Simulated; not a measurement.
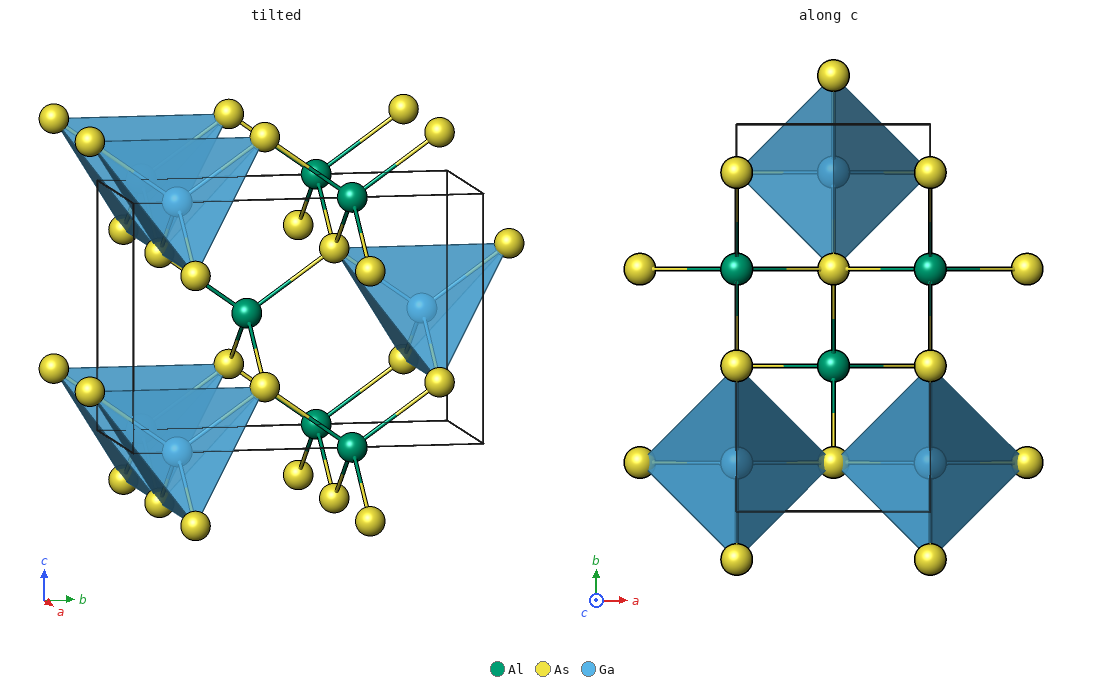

The figure gives a polyhedral picture of the atoms, viewed slightly off an axis and along the c axis. The parallelepiped is the conventional unit cell. A few atoms beyond the faces are included.

AlGaAs2, space group Pmn2_1 (No. 31), a = 4.014 Å, b = 8.024 Å, c = 5.669 Å, α = 90.00°, β = 90.00°, γ = 90.00°. The starting point was a structure type filled with these elements by a generator (whether the compound takes this form wasn't checked). Earlier steps of the study, as a rule a relaxation of our own, may have changed the cell and positions, so they can lie some per cent off the listed ones. The program was used for an electronic-structure calculation on it.

This one geometry was computed with an electronic-structure code (DFT, plane waves, PAW) at five levels of theory: r2SCAN, PBE with spin-orbit coupling, PBE, PBE0 and HSE06. It was relaxed beforehand with r2SCAN.

> Which level gives the highest pressure at this volume, and what does that say about its equilibrium volume?

Highest: PBE with spin-orbit coupling (2.3 GPa) and PBE (2.3 GPa), which points to the largest equilibrium volume. Lowest, with the smallest volume: r2SCAN (0.0 GPa), PBE0 (0.3 GPa) and HSE06 (0.5 GPa). Levels within 0.5 GPa of each other can't be told apart.

> How does the band gap change with the level of theory?

PBE with spin-orbit coupling: a gap of 1.09 eV, direct; PBE: a gap of 1.19 eV, direct; r2SCAN: a gap of 1.73 eV, direct; HSE06: a gap of 2.06 eV, direct; PBE0: a gap of 2.69 eV, direct.

> Collect the results in a table.

| level | cutoff (eV) | k-mesh of the run's cell | gap (eV) | pressure (GPa) |
| --- | --- | --- | --- | --- |
| r2SCAN | 500 | 6×4×4 | 1.73 | 0.0 |
| PBE with spin-orbit coupling | 420 | 6×4×4 | 1.09 | 2.3 |
| PBE | 420 | 6×4×4 | 1.19 | 2.3 |
| PBE0 | 420 | 4×2×4 | 2.69 | 0.3 |
| HSE06 | 420 | 4×2×4 | 2.06 | 0.5 |

Gaps are taken on the k-mesh, the band path or extra points of each run.

Time and hardware: 5 timed runs behind this (inputs of 8 atoms) took 15 s to 2.3 min of wall time each (median 53 s), on 4 threads of AMD EPYC 7B13 (Zen 3). Of these: r2SCAN single point, 15 s; PBE band structure, 18 s; PBE0 single point, 2.3 min; HSE06 single point, 2.3 min. Launch command: `dft run input.yaml --threads 4 --pin off --max-ram 6451MiB --backend cpu --events-out ev --progress --plain --runs-dir out`. This isn't a like-for-like benchmark. The hosts were shared, so the times are rough. The program was a development build.
